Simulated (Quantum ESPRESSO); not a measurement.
# Projected density-of-states run, with input and output: AgAu (part 2 of 2)

The same run, continued: AgAu (Fd-3m, 4 atoms in the cell); Kohn-Sham DFT of a periodic cell, WC, GBRV 1.5 PBE, no spin polarisation (Quantum ESPRESSO 7.5); cutoff 612.26 eV, 8×8×8 k-mesh, methfessel-paxton of 0.136 eV. The structure was built on a prototype by a generator; it need not be a known phase.

Geometry of the input (Å; fractional positions):
```
0.0000  2.8337  2.8337
2.8337  0.0000  2.8337
2.8337  2.8337  0.0000
Ag 0.5000  0.5000  0.5000
Ag 0.7500  0.7500  0.7500
Au 0.0000  0.0000  0.0000
Au 0.2500  0.2500  0.2500
```

**Output, continued**
```
   -65.7439 -65.7045 -29.4801 -29.4694 -29.3560 -29.2269 -29.1105 -29.1017
    17.1881  17.5315  17.8987  18.6749  18.7540  18.7862  19.1366  19.8005
    20.1161  20.7197  21.3269  22.0912  22.0975  22.5525  22.7732  23.1892
    23.3804  23.7942  24.4775  24.6650  25.1803  26.5258  28.9244  30.0595
    34.7738  37.9745  39.0556  40.6359  40.6590  41.9353  43.2335  44.2433

          k =-0.0884-0.4419 0.4419 (  1564 PWs)   bands (ev):

   -65.7427 -65.7057 -29.4844 -29.4651 -29.3590 -29.2228 -29.1152 -29.0982
    17.1301  17.7943  18.1088  18.4500  18.9533  19.1452  19.3840  19.9300
    20.1552  20.3290  20.5111  21.4408  22.3305  22.4980  22.6224  23.0027
    23.7217  23.9167  24.3169  24.5001  25.7492  26.2549  28.7108  30.7585
    34.8095  38.0427  40.0460  40.2645  41.1335  41.7724  41.9825  43.2408

          k = 0.0000-0.3536 0.3536 (  1564 PWs)   bands (ev):

   -65.7521 -65.6963 -29.4777 -29.4557 -29.3805 -29.2013 -29.1249 -29.1047
    16.7710  17.8981  18.1119  18.1343  18.9628  19.1822  19.2275  19.4475
    20.5478  20.6246  20.8350  21.1723  22.3380  22.7177  22.8379  22.8600
    23.0475  23.7391  24.1764  24.1780  25.8200  28.8588  29.0210  32.1118
    34.7740  37.5592  37.7312  39.6500  39.8264  40.9848  43.5117  44.4095

          k = 0.5303-0.0000 0.0000 (  1576 PWs)   bands (ev):

   -65.7455 -65.7029 -29.4750 -29.4750 -29.3451 -29.2402 -29.1045 -29.1045
    16.9282  17.1296  17.7673  18.5183  18.5183  18.5258  18.6682  20.7301
    20.7301  20.9514  21.6751  22.2423  22.2423  23.1149  23.3704  23.6666
    23.8420  23.8420  23.8483  23.8970  24.6936  27.6782  28.5677  28.5677
    34.8172  34.8524  40.9288  40.9288  42.5378  42.5378  43.7104  44.1827

          k =-0.0884-0.6187 0.6187 (  1579 PWs)   bands (ev):

   -65.7349 -65.7135 -29.4825 -29.4782 -29.3211 -29.2634 -29.1012 -29.0978
    16.9019  16.9967  18.2354  18.5657  18.6712  18.8271  19.0705  20.0261
    20.6782  21.2363  21.3393  21.8598  22.6502  22.8540  23.0109  23.2084
    23.6297  23.8331  24.4345  25.0541  25.4805  26.5282  26.9194  27.7761
    34.9431  35.9373  41.2527  41.2674  41.8450  43.4099  43.5223  45.1776

          k = 0.0000-0.5303 0.5303 (  1568 PWs)   bands (ev):

   -65.7324 -65.7160 -29.4878 -29.4741 -29.3239 -29.2589 -29.1054 -29.0939
    16.9822  17.3040  18.4225  18.4588  18.7319  19.2359  19.3962  19.4063
    20.6124  20.6125  21.4693  21.9506  22.0025  22.5242  22.8199  23.5780
    23.7686  23.9306  24.0572  25.0371  26.0575  26.1767  26.2997  28.6956
    34.9190  38.1365  40.8544  40.8869  41.9494  42.3827  42.8096  43.0156

          k =-0.7071 0.0000 0.0000 (  1588 PWs)   bands (ev):

   -65.7242 -65.7242 -29.4818 -29.4818 -29.2929 -29.2929 -29.0975 -29.0975
    16.7722  16.7722  18.5078  18.5078  18.6944  18.6944  19.6807  19.6807
    21.3090  21.3090  21.3174  21.3174  22.5343  22.5343  23.2763  23.2763
    23.8512  23.8512  25.6434  25.6434  25.9432  25.9432  26.1539  26.1539
    35.0162  35.0162  41.0050  41.0050  43.8497  43.8497  45.7292  45.7293

          k = 0.3536 0.1768 0.0000 (  1558 PWs)   bands (ev):

   -65.7606 -65.6877 -29.4643 -29.4539 -29.3914 -29.1916 -29.1266 -29.1167
    16.2383  17.7679  18.0077  18.0812  18.1647  18.8933  18.9121  19.8934
    20.4064  21.3062  21.3304  21.7068  22.4304  22.4932  23.0439  23.1453
    23.4611  23.9961  24.0252  24.1653  25.3286  30.2877  30.5256  31.5846
    35.6395  35.7031  37.0826  39.1535  39.4867  39.9739  43.0320  43.1378

          k =-0.2652-0.4419 0.6187 (  1563 PWs)   bands (ev):

   -65.7499 -65.6984 -29.4764 -29.4620 -29.3736 -29.2088 -29.1184 -29.1054
    16.9818  17.8540  17.9892  18.1412  18.8904  18.9777  19.1412  19.5421
    20.4126  20.9093  21.0375  21.1578  22.5001  22.5719  22.9098  22.9782
    23.1357  23.9063  24.1344  24.4913  25.3469  27.6827  29.9247  30.7412
    35.8763  36.6483  38.1135  39.6509  40.5449  41.4555  43.5834  44.5556

          k =-0.1768-0.3536 0.5303 (  1556 PWs)   bands (ev):

   -65.7439 -65.7045 -29.4807 -29.4658 -29.3652 -29.2167 -29.1145 -29.1016
    17.3256  17.8094  18.1436  18.2550  19.0523  19.2509  19.3757  19.5653
    20.2762  20.2925  20.5417  20.8262  22.5574  22.6907  22.7362  22.8226
    23.8565  23.9276  24.8830  24.9130  25.1469  25.4731  29.8570  30.3713
    36.1497  36.3163  39.9238  40.3744  40.6904  41.4420  42.6700  43.4738

          k =-0.1768-0.5303 0.7071 (  1577 PWs)   bands (ev):

   -65.7439 -65.7045 -29.4790 -29.4730 -29.3460 -29.2377 -29.1071 -29.1017
    17.0846  17.3194  17.7744  18.3808  18.7369  18.7443  19.0025  20.0041
    20.4411  21.3109  21.7910  22.1272  22.3904  22.4272  22.5502  23.0721
    23.2467  24.2271  24.5053  24.6066  24.7457  27.8464  28.2201  28.5644
    35.8500  35.8848  39.5626  41.0993  41.2136  42.7162  43.8017  44.8240

          k =-0.0884-0.4419 0.6187 (  1574 PWs)   bands (ev):

   -65.7349 -65.7135 -29.4856 -29.4757 -29.3275 -29.2549 -29.1046 -29.0963
    17.1863  17.4294  17.9322  18.2423  18.9105  19.2268  19.6231  19.6296
    20.4120  20.5582  21.2873  21.9574  22.2243  22.3107  22.6793  23.1211
    23.7852  24.1987  24.7303  25.1415  25.4737  25.7588  27.4243  28.2440
    36.0505  38.1039  39.0150  41.0724  42.0994  42.2467  42.7944  43.7780

          k = 0.0000-0.3536 0.5303 (  1564 PWs)   bands (ev):

   -65.7393 -65.7091 -29.4859 -29.4705 -29.3423 -29.2394 -29.1099 -29.0963
    17.1891  17.7345  17.9420  18.0033  19.1097  19.2507  19.3379  20.0661
    20.1188  20.8619  20.8907  21.3400  22.2028  22.5998  22.6990  22.8601
    23.7167  24.0543  24.4440  24.5246  25.6360  27.1365  27.3059  29.2403
    36.2823  38.2387  38.4053  40.9927  41.7776  41.8235  43.2853  43.4569

          k =-0.7071 0.1768-0.0000 (  1580 PWs)   bands (ev):

   -65.7242 -65.7242 -29.4825 -29.4825 -29.2919 -29.2919 -29.0977 -29.0977
    16.9840  16.9840  18.4091  18.4091  18.7660  18.7660  19.8050  19.8050
    20.4682  20.4682  21.8686  21.8686  22.5908  22.5908  23.1268  23.1268
    23.6028  23.6028  25.6589  25.6589  25.8718  25.8718  26.3216  26.3216
    35.9936  35.9936  41.4706  41.4706  41.7784  41.7784  44.8018  44.8018

          k =-0.7071 0.3536 0.0000 (  1564 PWs)   bands (ev):

   -65.7242 -65.7242 -29.4833 -29.4833 -29.2909 -29.2909 -29.0979 -29.0979
    17.4279  17.4279  17.8104  17.8104  19.3555  19.3555  19.5300  19.5300
    20.8785  20.8785  20.9832  20.9832  22.5148  22.5148  22.8211  22.8211
    24.4794  24.4794  25.2030  25.2030  25.8171  25.8171  26.4379  26.4379
    38.1084  38.1084  38.9147  38.9147  43.1458  43.1458  43.1904  43.1904

     the Fermi energy is    28.1052 ev

!    total energy              =    -820.09427993 Ry
     estimated scf accuracy    <          2.4E-10 Ry
     smearing contrib. (-TS)   =       0.00015698 Ry
     internal energy E=F+TS    =    -820.09443690 Ry

     The total energy is F=E-TS. E is the sum of the following terms:
     one-electron contribution =    -144.30647324 Ry
     hartree contribution      =     140.45168233 Ry
     xc contribution           =    -183.70963306 Ry
     ewald contribution        =    -632.53001293 Ry

     convergence has been achieved in  10 iterations

     Forces acting on atoms (cartesian axes, Ry/au):

     atom    1 type  1   force =    -0.00000000    0.00000000   -0.00000000
     atom    2 type  1   force =     0.00000000   -0.00000000    0.00000000
     atom    3 type  2   force =    -0.00000000   -0.00000000    0.00000000
     atom    4 type  2   force =     0.00000000    0.00000000   -0.00000000

     Total force =     0.000000     Total SCF correction =     0.000000

     Computing stress (Cartesian axis) and pressure

          total   stress  (Ry/bohr**3)                   (kbar)     P=     1767.82
   0.01201742   0.00000000   0.00000000         1767.82        0.00        0.00
   0.00000000   0.01201742   0.00000000            0.00     1767.82        0.00
   0.00000000   0.00000000   0.01201742            0.00        0.00     1767.82

=------------------------------------------------------------------------------=
   JOB DONE.
=------------------------------------------------------------------------------=
```

**File pp_density.out**
```
This program is part of the open-source Quantum ESPRESSO suite
     for quantum simulation of materials; please cite
         "P. Giannozzi et al., J. Phys.:Condens. Matter 21 395502 (2009);
         "P. Giannozzi et al., J. Phys.:Condens. Matter 29 465901 (2017);
         "P. Giannozzi et al., J. Chem. Phys. 152 154105 (2020);
          URL
     in publications or presentations arising from this work. More details at

     ./tmp/pwscf.save/

     IMPORTANT: XC functional enforced from input :
     Exchange-correlation= WC
                           (   1   4  11   4   0   0   0)
     Any further DFT definition will be discarded
     Please, verify this is what you really want

     G-vector sticks info
     --------------------
     sticks:   dense  smooth     PW     G-vecs:    dense   smooth      PW
     Sum        1417     703    211                35557    12387    2109

     Using Slab Decomposition

     Check: negative core charge=   -0.000001

     Calling punch_plot, plot_num =   0
     Writing data to file  density.dat
     Reading data from file  density.dat

     Writing data to be plotted to file density.cube
     Plot Type: 3D                     Output format: Gaussian cube

=------------------------------------------------------------------------------=
   JOB DONE.
=------------------------------------------------------------------------------=
```

**File pp_potential.out**
```
This program is part of the open-source Quantum ESPRESSO suite
     for quantum simulation of materials; please cite
         "P. Giannozzi et al., J. Phys.:Condens. Matter 21 395502 (2009);
         "P. Giannozzi et al., J. Phys.:Condens. Matter 29 465901 (2017);
         "P. Giannozzi et al., J. Chem. Phys. 152 154105 (2020);
          URL
     in publications or presentations arising from this work. More details at

     ./tmp/pwscf.save/

     IMPORTANT: XC functional enforced from input :
     Exchange-correlation= WC
                           (   1   4  11   4   0   0   0)
     Any further DFT definition will be discarded
     Please, verify this is what you really want

     G-vector sticks info
     --------------------
     sticks:   dense  smooth     PW     G-vecs:    dense   smooth      PW
     Sum        1417     703    211                35557    12387    2109

     Using Slab Decomposition

     Check: negative core charge=   -0.000001

     Calling punch_plot, plot_num =  11
     Writing data to file  potential.dat
     Reading data from file  potential.dat

     Writing data to be plotted to file potential.cube
     Plot Type: 3D                     Output format: Gaussian cube

=------------------------------------------------------------------------------=
   JOB DONE.
=------------------------------------------------------------------------------=
```

**File projwfc.out**
```
This program is part of the open-source Quantum ESPRESSO suite
     for quantum simulation of materials; please cite
         "P. Giannozzi et al., J. Phys.:Condens. Matter 21 395502 (2009);
         "P. Giannozzi et al., J. Phys.:Condens. Matter 29 465901 (2017);
         "P. Giannozzi et al., J. Chem. Phys. 152 154105 (2020);
          URL
     in publications or presentations arising from this work. More details at

     ./tmp/pwscf.save/

     IMPORTANT: XC functional enforced from input :
     Exchange-correlation= WC
                           (   1   4  11   4   0   0   0)
     Any further DFT definition will be discarded
     Please, verify this is what you really want

     G-vector sticks info
     --------------------
     sticks:   dense  smooth     PW     G-vecs:    dense   smooth      PW
     Sum        1417     703    211                35557    12387    2109

     Using Slab Decomposition

     Check: negative core charge=   -0.000001

     Optimized tetrahedron method (read from file)
     [opt_tetra]  Optimized tetrahedron method is used.

     Calling projwave ....

  Problem Sizes
  natomwfc =           44
  nbnd     =           40
  nkstot   =           72
  npwx     =         1592
  nkb      =           86

     Atomic states used for projection
     (read from pseudopotential files):

     state #   1: atom   1 (Ag ), wfc  1 (l=0 m= 1)
     state #   2: atom   1 (Ag ), wfc  2 (l=1 m= 1)
     state #   3: atom   1 (Ag ), wfc  2 (l=1 m= 2)
     state #   4: atom   1 (Ag ), wfc  2 (l=1 m= 3)
     state #   5: atom   1 (Ag ), wfc  3 (l=2 m= 1)
     state #   6: atom   1 (Ag ), wfc  3 (l=2 m= 2)
     state #   7: atom   1 (Ag ), wfc  3 (l=2 m= 3)
     state #   8: atom   1 (Ag ), wfc  3 (l=2 m= 4)
     state #   9: atom   1 (Ag ), wfc  3 (l=2 m= 5)
     state #  10: atom   1 (Ag ), wfc  4 (l=0 m= 1)
     state #  11: atom   1 (Ag ), wfc  5 (l=1 m= 1)
     state #  12: atom   1 (Ag ), wfc  5 (l=1 m= 2)
     state #  13: atom   1 (Ag ), wfc  5 (l=1 m= 3)
     state #  14: atom   2 (Ag ), wfc  1 (l=0 m= 1)
     state #  15: atom   2 (Ag ), wfc  2 (l=1 m= 1)
     state #  16: atom   2 (Ag ), wfc  2 (l=1 m= 2)
     state #  17: atom   2 (Ag ), wfc  2 (l=1 m= 3)
     state #  18: atom   2 (Ag ), wfc  3 (l=2 m= 1)
     state #  19: atom   2 (Ag ), wfc  3 (l=2 m= 2)
     state #  20: atom   2 (Ag ), wfc  3 (l=2 m= 3)
     state #  21: atom   2 (Ag ), wfc  3 (l=2 m= 4)
     state #  22: atom   2 (Ag ), wfc  3 (l=2 m= 5)
     state #  23: atom   2 (Ag ), wfc  4 (l=0 m= 1)
     state #  24: atom   2 (Ag ), wfc  5 (l=1 m= 1)
     state #  25: atom   2 (Ag ), wfc  5 (l=1 m= 2)
     state #  26: atom   2 (Ag ), wfc  5 (l=1 m= 3)
     state #  27: atom   3 (Au ), wfc  1 (l=2 m= 1)
     state #  28: atom   3 (Au ), wfc  1 (l=2 m= 2)
     state #  29: atom   3 (Au ), wfc  1 (l=2 m= 3)
     state #  30: atom   3 (Au ), wfc  1 (l=2 m= 4)
     state #  31: atom   3 (Au ), wfc  1 (l=2 m= 5)
     state #  32: atom   3 (Au ), wfc  2 (l=0 m= 1)
     state #  33: atom   3 (Au ), wfc  3 (l=1 m= 1)
     state #  34: atom   3 (Au ), wfc  3 (l=1 m= 2)
     state #  35: atom   3 (Au ), wfc  3 (l=1 m= 3)
     state #  36: atom   4 (Au ), wfc  1 (l=2 m= 1)
     state #  37: atom   4 (Au ), wfc  1 (l=2 m= 2)
     state #  38: atom   4 (Au ), wfc  1 (l=2 m= 3)
     state #  39: atom   4 (Au ), wfc  1 (l=2 m= 4)
     state #  40: atom   4 (Au ), wfc  1 (l=2 m= 5)
     state #  41: atom   4 (Au ), wfc  2 (l=0 m= 1)
     state #  42: atom   4 (Au ), wfc  3 (l=1 m= 1)
     state #  43: atom   4 (Au ), wfc  3 (l=1 m= 2)
     state #  44: atom   4 (Au ), wfc  3 (l=1 m= 3)

[... projections at each k point ...]
Lowdin Charges:

     Atom #   1: total charge =  19.1383, s =  2.2846,
     Atom #   1: total charge =  19.1383, p =  7.1773, pz=  2.3924, px=  2.3924, py=  2.3924,
     Atom #   1: total charge =  19.1383, d =  9.6765, dz2=  1.9626, dxz=  1.9171, dyz=  1.9171, dx2-y2=  1.9626, dxy=  1.9171,
     Atom #   2: total charge =  19.1383, s =  2.2846,
     Atom #   2: total charge =  19.1383, p =  7.1773, pz=  2.3924, px=  2.3924, py=  2.3924,
     Atom #   2: total charge =  19.1383, d =  9.6765, dz2=  1.9626, dxz=  1.9171, dyz=  1.9171, dx2-y2=  1.9626, dxy=  1.9171,
     Atom #   3: total charge =  10.8310, s =  0.3858,
     Atom #   3: total charge =  10.8310, p =  0.8951, pz=  0.2984, px=  0.2984, py=  0.2984,
     Atom #   3: total charge =  10.8310, d =  9.5502, dz2=  1.9439, dxz=  1.8875, dyz=  1.8875, dx2-y2=  1.9439, dxy=  1.8875,
     Atom #   4: total charge =  10.8310, s =  0.3858,
     Atom #   4: total charge =  10.8310, p =  0.8951, pz=  0.2984, px=  0.2984, py=  0.2984,
     Atom #   4: total charge =  10.8310, d =  9.5502, dz2=  1.9439, dxz=  1.8875, dyz=  1.8875, dx2-y2=  1.9439, dxy=  1.8875,
     Spilling Parameter:   0.0010

=------------------------------------------------------------------------------=
   JOB DONE.
=------------------------------------------------------------------------------=
```

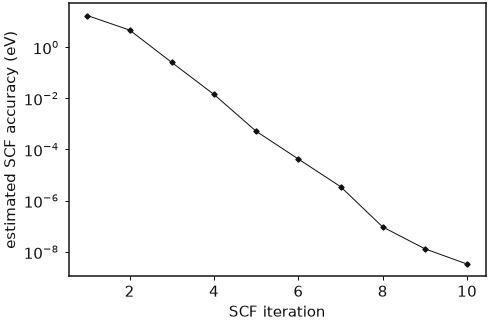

*Convergence of the self-consistent field: estimated SCF accuracy against the iteration.*

The field takes 10 iterations in all.

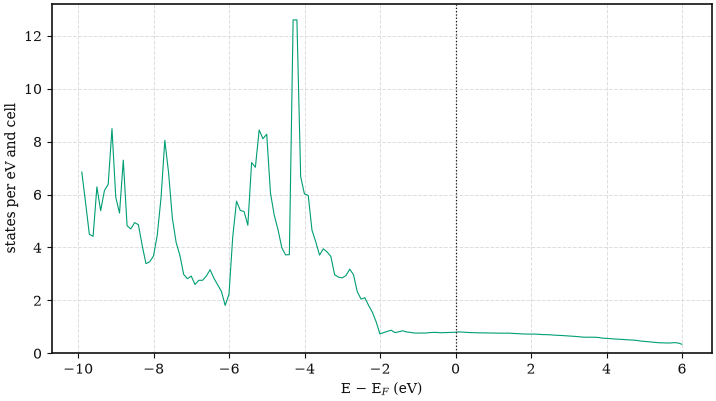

*Density of states from the levels on the mesh of the run, whose fine structure reflects that mesh, with energies from the Fermi level of the run.*

At the top of the window the curve may fall because the computed bands end.

**Key numbers**

| quantity | value |
| --- | --- |
| outcome | converged |
| space group (tolerance 0.01 Å) | Fd-3m (227) |
| electrons treated | 60 |
| free energy | −11157.9511 eV |
| Fermi energy | 28.105 eV |
| gap on the k-point mesh | none (metallic) |
| pressure | 176.78 GPa |
| largest force (length of the vector) | under 0.001 eV/Å |
| wall time | 55 s |
| peak memory | 0.29 GiB |

Further notes kept with the run: potentials made for another functional; eigenvalues not converged. Points of doubt noted for this run: potentials made for another functional. Spin–orbit coupling is left out, which matters for Au. The cell is under a pressure of 177 GPa at this level, so it is not at its equilibrium volume.

Hardware: one thread of AMD EPYC 9R45 (Zen 5). The host was shared with other jobs.
